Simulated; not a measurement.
Run report: Co, single-point calculation

The run: single-point calculation of Co (3 atoms in the cell). Method and program: DFT, PBEsol, plane waves (420 eV) with PAW, scalar-relativistic, spin-polarised.

It belongs to a series of runs on one base structure; here: volume × 1.08. Figures and captions count atoms from 1; the log counts them from 0 in places.

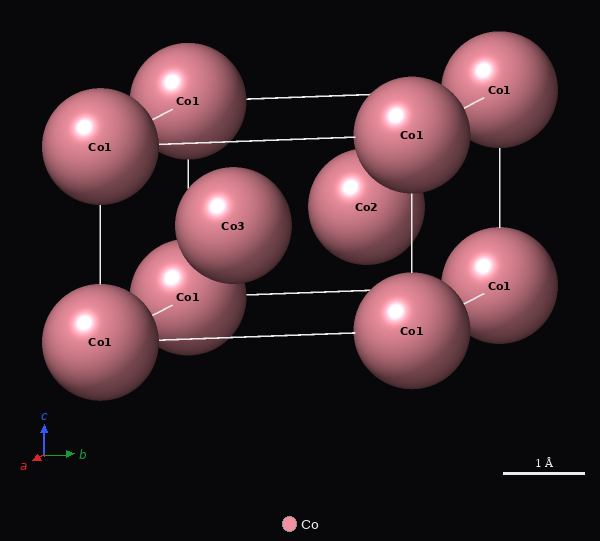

The structure as given in the input (spheres-only view of the cell of the calculation, seen slightly off an axis; atoms are numbered from 1 in the order of the input).

**The input**
```yaml
crystal:
  lattice:
    - [4.0037314999, 0.0, 0.0]
    - [-2.00186575, 3.4673331888, 0.0]
    - [0.0, 0.0, 2.4665605098]
  atoms:
    - { symbol: Co, position: [0.0, 1.0, 0.0], spin: 1.657 }
    - { symbol: Co, position: [0.3333333333, 0.6666666667, 0.5], spin: 1.698 }
    - { symbol: Co, position: [0.6666666667, 0.3333333333, 0.5], spin: 1.698 }
hamiltonian:
  xc: pbesol
  pseudopotentials:
    kind: paw
    paw:
      Co: "pseudopotentials/Co.paw"
basis:
  ecutwfc: 420
  fft_grid_basis: typed
kpoints:
  mp_grid: { grid: [11, 11, 15], shift: [0, 0, 0] }
magnetization:
  spin_polarized: true
scf:
  occupations: { method: fermi_dirac, width: 0.05 }
  lower_state_search: "off"
output:
  stress: true
  write_density: true
  write_potential: true
  elf: true
  volumetric_format: npy
```

Run on 2 threads of Arm Neoverse V1, 24 GiB of memory available, shared host.

Launched with:
```bash
dft run input.yaml --threads 2 --pin off --max-ram 5120MiB --backend cpu --events-out ev --progress --plain --runs-dir out
```

**What the program printed**
```
Warning: [file] the record states the generating functional pbe (its physics header spells it `PBE`), which answers neither for hamiltonian.xc's functional nor for the pbesol family's — results may be inconsistent (PPs are generated against a specific XC)
Engine: dft, aarch64-unknown-linux-gnu
Pseudopotentials: kind: paw
Pseudopotential: Co, paw, valence charge 17, recommended cutoff 420 eV (normal), [file]
Functional definition: PBEsol
  exchange = pbesol_x
  correlation = pbesol_c
Crystal: 3 atoms, lattice volume = 34.241 Å³
Basis set: ecut = 420 eV, 669 PW (Γ)
Bands: 34, of which v1, the nominal top of the filled ones, is band 26 counted from 1 (25 counted from 0)
Symmetry: 24 space group operations
Space group: P6/mmm (ITA 191), of the structure as read, at distance tolerance 3.2e-5 Å
Magnetic group: BNS 191.233 (UNI 1463), of the structure as read, at distance tolerance 3.2e-5 Å
k-points: 128 of 1815
Non-local potential: Co, projectors of the file, l = 0: 3, l = 1: 2, l = 2: 3, l = 3: 1
PAW form: soft (Blöchl's): semilocal exchange-correlation on the pseudo side does not see the compensation charge
PAW frozen core: Co, regenerated for the run's functional, and the local potential with it (the file was generated under x = pbe(κ = 0.804, μ = 0.2195149727645171), c = pbe(β = 0.06672455060314922))
PAW one-centre angular grid: Co, 590 points (default); XC on 64 Gauss nodes
Initial density: superposition of atomic densities (chi_scale 0.1, normalization cell)
Starting moments: Σ|m| = 5.053 μB on 3 of 3 sites
Initial wavefunctions: pseudopotential atomic-orbital guess
Functional: x = pbesol(κ = 0.804, μ = 0.12345679012345678), c = pbesol(β = 0.046)
iter 1 solved again at ethr=1.31e-3 eV; its pass at ethr=3.10e-3 eV (dr2=6.68e-1 eV) is discarded
SCF iter   1: F=—  HF=-15278.421843 eV  |F-HF|=—  |Δ(HF+E_count)|=         —  Δρ=6.86e-2 (↑1.74e-2 ↓6.86e-2)  dr2=6.70e-1  dr2_m=5.06e-1  M=4.914 μB ∫|m|=5.011 μB  β_m=1.00  ethr=1.31e-3  ⟨swp⟩=1.0  Hψ=40109  notcnv=0
preconditioner: auto → none  [metal: Δε(μ)=0.006 eV  Ē_g=8.306 eV  σ=0.050 eV  W_gap=0.03  n_scr=8 (ndim 8)  ℏωp=33.0 eV  f_vac=0.000  D(μ)=2.49/eV (n_scr^D=32)  sad-step TF]
SCF iter   2: F=—  HF=-15278.356482 eV  |F-HF|=—  |Δ(HF+E_count)|=   6.54e-2  Δρ=4.07e-2 (↑7.47e-3 ↓4.07e-2)  dr2=5.33e-1  dr2_m=1.04e-1  M=4.898 μB ∫|m|=5.190 μB  β_m=0.30  ethr=1.31e-3  ⟨swp⟩=2.1  Hψ=12642  notcnv=0
SCF iter   3: F=—  HF=-15278.738979 eV  |F-HF|=—  |Δ(HF+E_count)|=   3.82e-1  Δρ=1.23e-1 (↑3.68e-2 ↓1.23e-1)  dr2=7.88e0  dr2_m=6.10e-1  M=4.871 μB ∫|m|=5.189 μB  β_m=0.30  ethr=1.04e-3  ⟨swp⟩=2.9  Hψ=15221  notcnv=0  defer=131
SCF iter   4: F=—  HF=-15278.498547 eV  |F-HF|=—  |Δ(HF+E_count)|=   2.40e-1  Δρ=1.36e-2 (↑1.34e-2 ↓1.36e-2)  dr2=4.06e-2  dr2_m=4.72e-2  M=4.939 μB ∫|m|=5.282 μB  β_m=0.30  ethr=1.04e-3  ⟨swp⟩=2.1  Hψ=12639  notcnv=0  defer=309
SCF iter   5: F=—  HF=-15278.530473 eV  |F-HF|=—  |Δ(HF+E_count)|=   3.19e-2  Δρ=2.51e-2 (↑1.13e-2 ↓2.51e-2)  dr2=1.19e-1  dr2_m=8.70e-2  M=4.947 μB ∫|m|=5.307 μB  β_m=0.30  ethr=7.95e-5  ⟨swp⟩=2.0  Hψ=14629  notcnv=0  defer=309
SCF iter   6: F=—  HF=-15278.548976 eV  |F-HF|=—  |Δ(HF+E_count)|=   1.85e-2  Δρ=1.31e-2 (↑9.55e-3 ↓1.31e-2)  dr2=1.47e-2  dr2_m=3.73e-2  M=4.963 μB ∫|m|=5.340 μB  β_m=0.30  ethr=7.95e-5  ⟨swp⟩=2.0  Hψ=10003  notcnv=0  defer=309
SCF iter   7: F=—  HF=-15278.559763 eV  |F-HF|=—  |Δ(HF+E_count)|=   1.08e-2  Δρ=9.57e-3 (↑7.88e-3 ↓9.57e-3)  dr2=5.36e-3  dr2_m=2.28e-2  M=4.975 μB ∫|m|=5.364 μB  β_m=0.30  ethr=2.89e-5  ⟨swp⟩=1.1  Hψ=8445  notcnv=0  defer=309
SCF iter   8: F=—  HF=-15278.565360 eV  |F-HF|=—  |Δ(HF+E_count)|=   5.60e-3  Δρ=6.40e-3 (↑6.40e-3 ↓5.98e-3)  dr2=4.60e-4  dr2_m=1.19e-2  M=4.984 μB ∫|m|=5.384 μB  β_m=0.30  ethr=1.05e-5  ⟨swp⟩=1.3  Hψ=8904  notcnv=0  defer=309
Mixer restart at iter 8: flushing history
spin-set hold released at iteration 8 (site moments contracting): the magnetisation degrees of freedom join the quasi-Newton model from the next iteration; the mixer history was flushed
SCF iter   9: F=—  HF=-15278.569165 eV  |F-HF|=—  |Δ(HF+E_count)|=   3.80e-3  Δρ=1.03e-2 (↑4.55e-3 ↓1.03e-2)  dr2=1.98e-2  dr2_m=1.48e-2  M=4.990 μB ∫|m|=5.398 μB  β_m=0.30  ethr=9.02e-7  ⟨swp⟩=2.0  Hψ=14603  notcnv=0  defer=309
SCF iter  10: F=—  HF=-15278.581393 eV  |F-HF|=—  |Δ(HF+E_count)|=   1.22e-2  Δρ=2.37e-2 (↑9.23e-3 ↓2.37e-2)  dr2=3.05e-1  dr2_m=2.31e-2  M=4.999 μB ∫|m|=5.412 μB  β_m=0.01  ethr=9.02e-7  ⟨swp⟩=2.6  Hψ=17705  notcnv=0  defer=309  recentre
SCF iter  11: F=—  HF=-15278.568530 eV  |F-HF|=—  |Δ(HF+E_count)|=   1.29e-2  Δρ=5.18e-3 (↑5.18e-3 ↓5.12e-3)  dr2=9.33e-5  dr2_m=8.30e-3  M=4.991 μB ∫|m|=5.400 μB  β_m=0.03  ethr=9.02e-7  ⟨swp⟩=2.1  Hψ=17997  notcnv=0  defer=307
SCF iter  12: F=—  HF=-15278.570326 eV  |F-HF|=—  |Δ(HF+E_count)|=   1.80e-3  Δρ=5.11e-3 (↑4.78e-3 ↓5.11e-3)  dr2=1.71e-3  dr2_m=7.08e-3  M=4.996 μB ∫|m|=5.409 μB  β_m=0.04  ethr=1.83e-7  ⟨swp⟩=2.0  Hψ=15786  notcnv=0  defer=302
SCF iter  13: F=—  HF=-15278.570950 eV  |F-HF|=—  |Δ(HF+E_count)|=   6.24e-4  Δρ=4.09e-3 (↑4.09e-3 ↓3.80e-3)  dr2=1.71e-3  dr2_m=4.41e-3  M=5.000 μB ∫|m|=5.418 μB  β_m=0.08  ethr=1.83e-7  ⟨swp⟩=2.3  Hψ=12815  notcnv=0  defer=302
SCF iter  14: F=—  HF=-15278.572692 eV  |F-HF|=—  |Δ(HF+E_count)|=   1.74e-3  Δρ=1.55e-3 (↑1.55e-3 ↓1.15e-3)  dr2=1.69e-4  dr2_m=5.37e-4  M=5.014 μB ∫|m|=5.450 μB  β_m=0.29  ethr=1.83e-7  ⟨swp⟩=2.1  Hψ=15172  notcnv=0  defer=302
SCF iter  15: F=—  HF=-15278.572835 eV  |F-HF|=—  |Δ(HF+E_count)|=   1.43e-4  Δρ=2.97e-4 (↑1.55e-4 ↓2.97e-4)  dr2=1.14e-5  dr2_m=1.44e-5  M=5.020 μB ∫|m|=5.465 μB  β_m=0.33  ethr=1.83e-7  ⟨swp⟩=2.4  Hψ=15326  notcnv=0  defer=298
SCF iter  16: F=—  HF=-15278.572851 eV  |F-HF|=—  |Δ(HF+E_count)|=   1.57e-5  Δρ=2.64e-4 (↑1.07e-4 ↓2.64e-4)  dr2=2.36e-5  dr2_m=7.22e-6  M=5.020 μB ∫|m|=5.465 μB  β_m=0.48  ethr=2.23e-8  ⟨swp⟩=2.0  Hψ=12445  notcnv=0  defer=298
SCF iter  17: F=—  HF=-15278.572851 eV  |F-HF|=—  |Δ(HF+E_count)|=   9.78e-8  Δρ=9.00e-5 (↑2.38e-5 ↓9.00e-5)  dr2=2.42e-6  dr2_m=7.05e-7  M=5.020 μB ∫|m|=5.466 μB  β_m=0.72  ethr=2.23e-8  ⟨swp⟩=1.0  Hψ=8407  notcnv=0  defer=298
SCF iter  18: F=—  HF=-15278.572851 eV  |F-HF|=—  |Δ(HF+E_count)|=   3.98e-8  Δρ=5.74e-5 (↑2.69e-6 ↓5.74e-5)  dr2=1.12e-6  dr2_m=2.50e-7  M=5.020 μB ∫|m|=5.466 μB  β_m=0.75  ethr=4.75e-9  ⟨swp⟩=1.0  Hψ=8401  notcnv=0  defer=298
SCF iter  19: F=—  HF=-15278.572851 eV  |F-HF|=—  |Δ(HF+E_count)|=   1.61e-8  Δρ=3.40e-5 (↑5.43e-6 ↓3.40e-5)  dr2=4.54e-7  dr2_m=6.54e-8  M=5.020 μB ∫|m|=5.466 μB  β_m=0.88  ethr=2.20e-9  ⟨swp⟩=1.0  Hψ=8401  notcnv=0  defer=298
SCF iter  20: F=—  HF=-15278.572851 eV  |F-HF|=—  |Δ(HF+E_count)|=   1.46e-7  Δρ=9.32e-5 (↑2.42e-5 ↓9.32e-5)  dr2=4.03e-6  dr2_m=3.93e-7  M=5.020 μB ∫|m|=5.466 μB  β_m=0.51  ethr=8.91e-10  ⟨swp⟩=2.2  Hψ=10807  notcnv=0  defer=298  recentre
SCF iter  21: F=-15278.572851 eV  HF=-15278.572851 eV  |F-HF|=1.83e-9  |Δ(HF+E_count)|=   1.64e-7  Δρ=2.70e-6 (↑5.40e-7 ↓2.70e-6)  dr2=2.10e-9  dr2_m=6.63e-10  M=5.020 μB ∫|m|=5.466 μB  ethr=1.96e-10  ⟨swp⟩=9.5  Hψ=53988  notcnv=0
SCF 1 converged in 21 iterations: F = -15278.572851 eV  dr2 = 2.10e-9
  greatest PAW one-centre occupation: 1.002 electrons in one spin orbital (limit 2), on the Co atom at site 2 (counted from 0), in its partial waves of l = 1
```

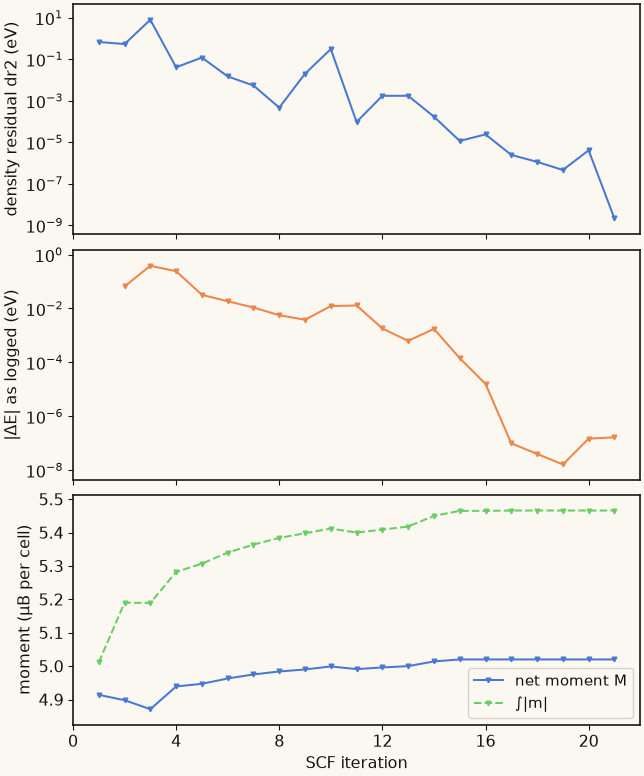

Convergence of the self-consistent field: density residual dr2, size of the energy change and magnetic moment against the SCF iteration. The residual falls unevenly and jumps up by a factor of two or more 7 times on the way down. The net moment goes from 4.9 to 5.0 μB per cell.

```
SCF converged after 21 iterations
Magnetization: 5.0205 μB (28.0102 up, 22.9898 down)
Absolute magnetization: 5.4669 μB (∫|ρ↑−ρ↓|, with the PAW one-centre terms)
Spin contamination: 0.0829 ħ² per cell (⟨S²⟩ above its minimum at these occupations)
Per-site moments (μB) at R_I (Å): [(1.7129813009344772, 1.0174562102925), (1.7538751370611037, 0.9535166269262391), (1.7538751370611043, 0.9535166269262391)]
Free energy (F): -15278.572851 eV
Harris-Foulkes:  -15278.572851 eV  (|F-HF|=1.83e-9)
Internal energy: -15278.554834 eV  (E = F + TS)
E sigma→0 (E₀):  -15278.563843 eV
Entropy (-TS):   -0.018016 eV (-6.005 meV/atom)
Fermi energy:    17.495185 eV
--- Per-component energies (eV) ---
  E_band       = -789.676098
  E_kinetic    = 1357.014938
  E_local      = -8740.414604  (includes V_loc(G=0)·N_el)
  E_nonlocal   = 1368.659938
  E_hartree    = 3648.481066
  E_xc         = -471.287176
  E_vxc        = -610.906515  (∫ρ·V_xc dr)
  E_paw        = -4447.985777  (= ΣΔE_a)
  E_vpaw       = -1460.991557  (= ΣTr[D̂ρ^β])
  E_aug_tail   = 0.000166  (compensation charges beyond the density's cutoff)
  E_ewald      = -7993.588643
  E_core_change = 0.565258  (= ΣΔE_core)
  E_smearing   = -0.018016  (= −TS)
  E_closure    = -0.000000  (closes the sum)
  Σ components = -15278.572851   (vs F -15278.572851, Δ=0.00e0)
--- Stress (GPa, compression-positive) ---
      -15.562417      -0.000000       0.000000
       -0.000000     -15.562417       0.000000
        0.000000       0.000000     -14.851077
  P = ⅓ Tr σ = -15.3253 GPa (-153.253 kbar)
--- Band table (eV; the first three rows and the last of 256) ---
  k-point 0 ↑: bands = ["-78.3925", "-78.3220", "-78.1972", "-41.8696", "-41.8696", "-41.6854", "-41.6813", "-41.6813", "-41.6325", "-41.5382", "-41.5382", "-41.4840", "8.6278", "12.9274", "14.0974", "14.0974", "14.1504", "14.1504", "14.3500", "14.7280", "15.1438", "15.1438", "15.4129", "15.4129", "15.5951", "15.5951", "16.7110", "16.7110", "23.5409", "23.5409", "23.5424", "23.5424", "25.8956", "25.9747"]
  k-point 1 ↑: bands = ["-78.3915", "-78.3211", "-78.1964", "-41.8687", "-41.8687", "-41.6933", "-41.6792", "-41.6792", "-41.6401", "-41.5388", "-41.5388", "-41.4922", "8.7465", "12.9945", "14.0337", "14.0337", "14.1049", "14.1049", "14.4556", "14.7969", "15.0592", "15.0592", "15.5373", "15.5373", "15.5847", "15.5847", "16.6928", "16.6928", "23.6518", "23.6518", "23.6727", "23.6727", "25.9320", "25.9989"]
  k-point 2 ↑: bands = ["-78.3888", "-78.3188", "-78.1942", "-41.8662", "-41.8662", "-41.7158", "-41.6730", "-41.6730", "-41.6616", "-41.5409", "-41.5409", "-41.5153", "9.0969", "13.1807", "13.8547", "13.8547", "13.9813", "13.9813", "14.7610", "14.9716", "14.9716", "15.0016", "15.5449", "15.5449", "15.7389", "15.7389", "16.6526", "16.6526", "23.9758", "23.9758", "24.0520", "24.0520", "26.0301", "26.0715"]
  k-point 127 ↓: bands = ["-76.2194", "-76.2120", "-76.1178", "-39.8623", "-39.7627", "-39.7510", "-39.7024", "-39.6651", "-39.6524", "-39.5403", "-39.5356", "-39.5266", "13.6242", "14.3634", "14.7176", "14.9181", "15.0417", "15.1410", "16.0830", "16.5006", "16.7967", "16.8073", "17.6272", "18.4265", "18.6332", "18.6714", "18.7938", "19.3263", "21.0661", "22.0188", "24.2445", "24.5698", "25.4811", "31.9688"]
```

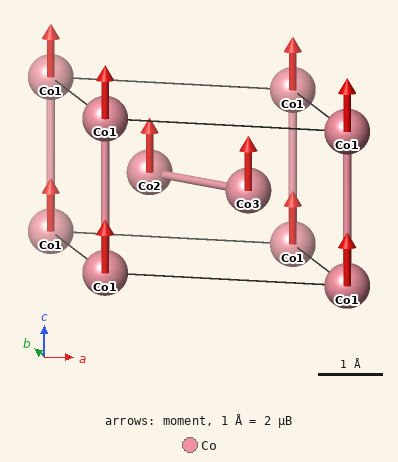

Magnetic moments of the sites as red arrows (ball-and-stick view of the cell of the calculation, seen slightly off an axis; atoms are numbered from 1 in the order of the input); small moments hardly show. The run is collinear, so the axis drawn is arbitrary. Site moments: Co2, Co3 (1.75 μB); Co1 (1.71 μB). They are counted near the atoms and needn't add up to the moment of the cell.

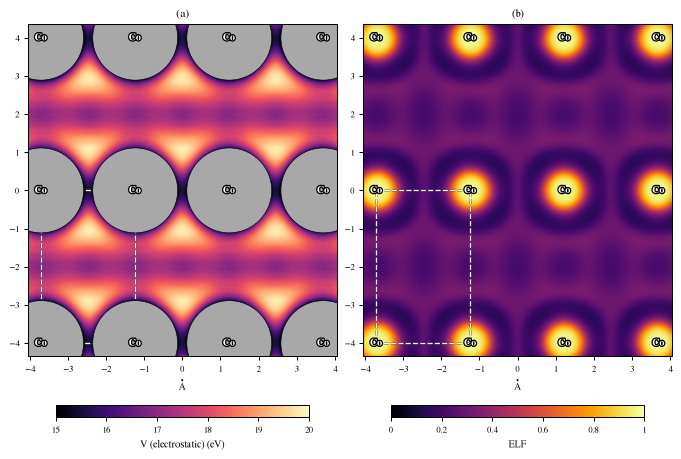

(a) electrostatic potential energy of an electron; (b) ELF on the (11̄0) plane of the conventional cell. Grey discs, where drawn, cover atomic cores. The section cuts through Co sites. Co–Co (2.47 Å): the ELF is about 0.25 at the midpoint (no localised pair between them). The strong features right at Co lie inside the PAW spheres (semicore, d or f shells) and say nothing about bonding. Outside the cores the potential energy rises away from the atoms and is highest about 1.5 Å from the nearest atoms; outside the discs it spans about 5 eV, and its zero is arbitrary. In a PAW calculation such maps are meaningful between the atoms, not at the nuclei.

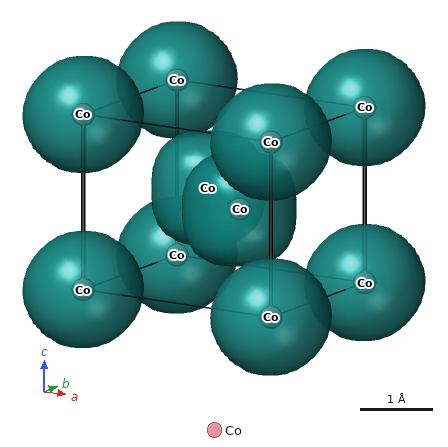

Isosurfaces of the spin density (up minus down) at +0.1 (teal) and −0.1 e/Å³ (pink), seen slightly off an axis. Sticks mark near contacts. The outline is the cell set on symmetry axes. The cell of the calculation (3 atoms) carries 5.0 μB net. Only one sign reaches the isovalue.

**Summary**

| quantity | value |
| --- | --- |
| outcome | converged |
| space group (tolerance 0.01 Å) | P6/mmm (191) |
| electrons treated | 51 |
| free energy | −15278.5729 eV |
| Fermi energy | 17.495 eV |
| net moment of the cell | 5.02 μB |
| integrated absolute moment | 5.47 μB |
| pressure | −15.33 GPa |
| wall time | 20 s (CPU time 38 s) |
| peak memory | 0.46 GiB |

The program warns: the PAW datasets were made with another functional. The cell is under a tension of 15.3 GPa at this level, so it is not at its equilibrium volume.
